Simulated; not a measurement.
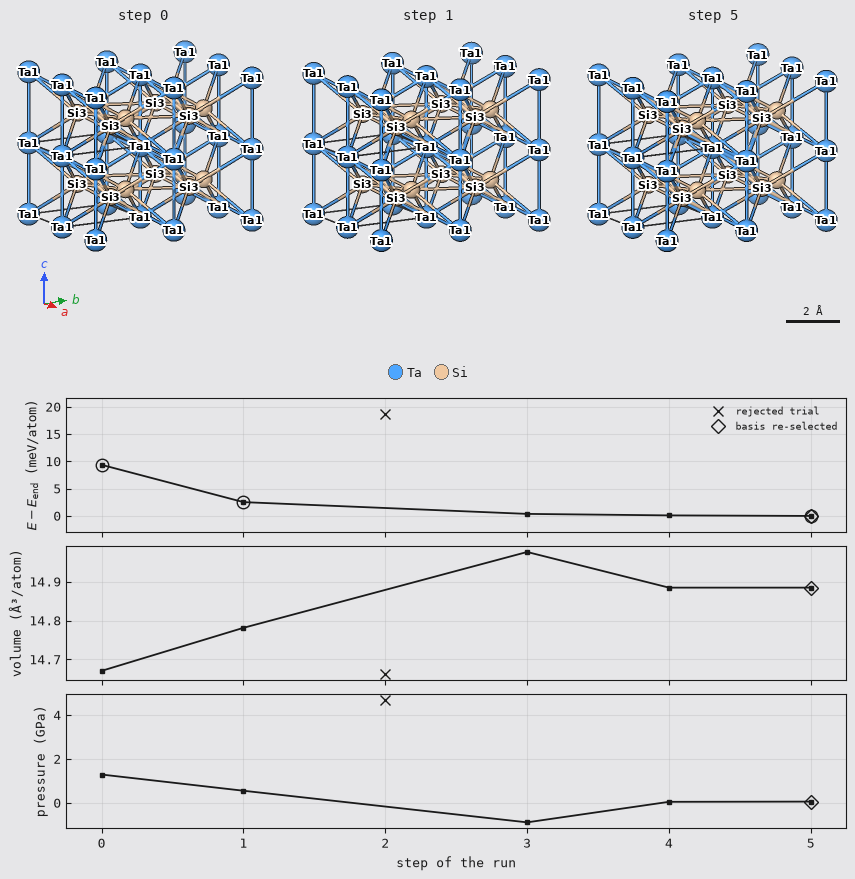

Frames of a relaxation of solid TaSi$_{2}$ (a generated structure, set up in P6/mmm) (coarse preliminary run), marked on the history of the run. The picture is a ball-and-stick view of the cell of the calculation, repeated 2 × 2 × 2 with one cell outlined, seen slightly off an axis.

The calculation used DFT PBE, scalar-relativistic, plane waves, PAW. (plane-wave cutoff 420 eV; k-point mesh 6 × 6 × 6; occupations gaussian; smearing width 0.1 eV; no spin polarisation; cell and atoms relaxed; force threshold 0.04 eV/Å; at most 70 steps)

What happens along the run?

The atoms keep their places relative to the cell (all moves are under 0.005 Å). The drawn cell changes as follows: a = b 4.332 → 4.413 Å (+1.9 %), c 2.708 → 2.648 Å (−2.2 %); the volume changes by +1.5 %. Some distances before and after: Ta–Ta 2.708 → 2.648 Å, Si–Si 2.501 → 2.548 Å, Si–Ta 2.844 → 2.871 Å. The space group stays P6/mmm (No. 191). Over 3 accepted moves (5 points after the start) the energy falls by 9.4 meV per atom. All forces vanish by symmetry, so only the cell relaxes. Pressure: 1.29 GPa at the start and 0.06 GPa at the end. The line search rejected the trial step at point 2 of the run, counted from 0. The SCF was repeated once at an unchanged geometry on a basis and grid sized afresh for the cell, which shifted the energy by 0.1 meV per atom at most. Energy changes below include the shifts from bases selected anew. From step 0 to 1: volume +0.8 %, energy −6.8 meV per atom. From step 1 to 5: volume +0.7 %, energy −2.5 meV per atom.

| step | E − E(0), meV/atom | pressure, GPa | volume, Å³/atom | note |
| --- | --- | --- | --- | --- |
| 0 | 0.00 | 1.29 | 14.671 |  |
| 1 | -6.84 | 0.56 | 14.781 |  |
| 2 | 9.31 | 4.68 | 14.662 | rejected |
| 3 | -9.00 | -0.88 | 14.976 |  |
| 4 | -9.27 | 0.05 | 14.885 |  |
| 5 | -9.37 | 0.06 | 14.885 | same geometry, new basis |

Limits of the set-up: the k-point mesh may be coarse for a cell with partly filled bands.

A run of the PBE cell relaxation behind this (3 atoms in its input) took 8.9 s on one thread of Arm Neoverse V2, with a peak memory of 0.31 GiB. Launch command: `dft run input.yaml --threads 1 --pin off --max-ram 2560MiB --backend cpu --events-out ev --progress --plain --runs-dir out`. The host was shared with other jobs. The program was a development build.
